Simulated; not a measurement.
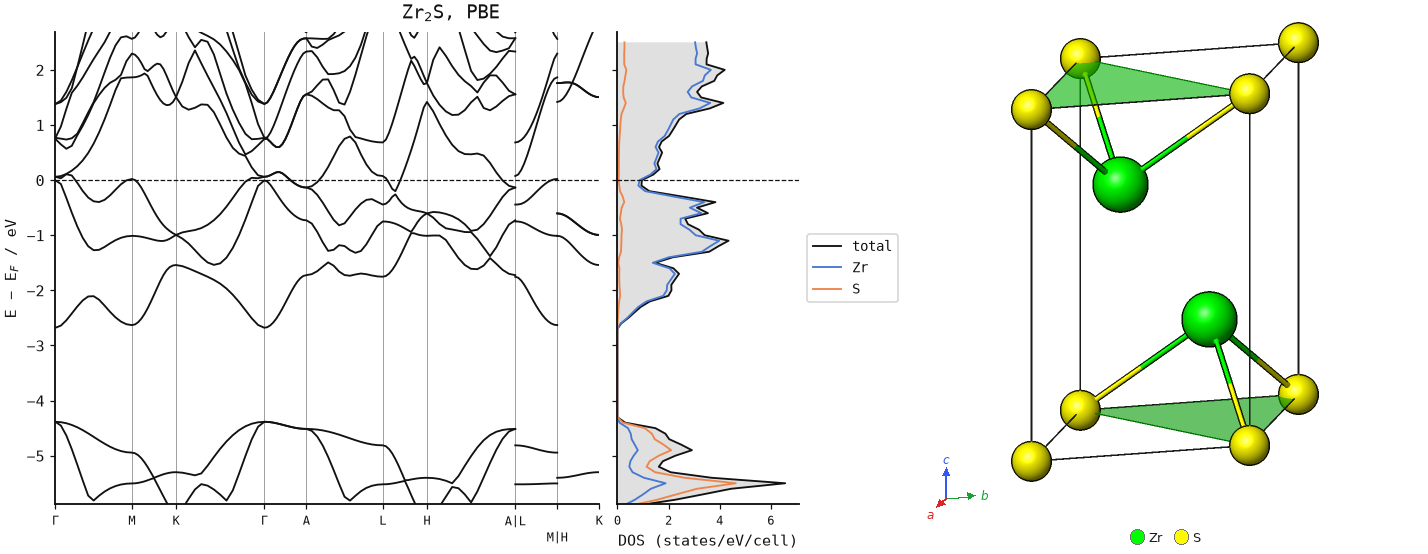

Band structure and density of states, beside the structure. Energies are counted from the Fermi level. The partial curves are projected on Löwdin-orthogonalised atomic shells.

System: Zr2S, space group P-3m1, 3 atoms in the cell.

Computed with an electronic-structure code: DFT PBE, scalar-relativistic, plane waves, PAW, no spin polarisation, 18×18×8 k mesh, 420 eV cutoff, Gaussian smearing of 0.1 eV.

Metal, semiconductor or insulator?

Answer. A metal: bands cross the Fermi level along this path.

Where is the tallest peak in the window, and which states make it?

Answer. The tallest peak in the window is at −5.5 eV; by projected weight it is S (70 %) and Zr (30 %).

The structure is an invented one, so it need not be a known or stable phase.

Run time: a run of the PBE single point behind this (3 atoms in its input) took 60 s of wall time on one thread of Arm Neoverse V2, with a peak memory of 0.65 GiB. The host was shared with other jobs. The program was a development build.
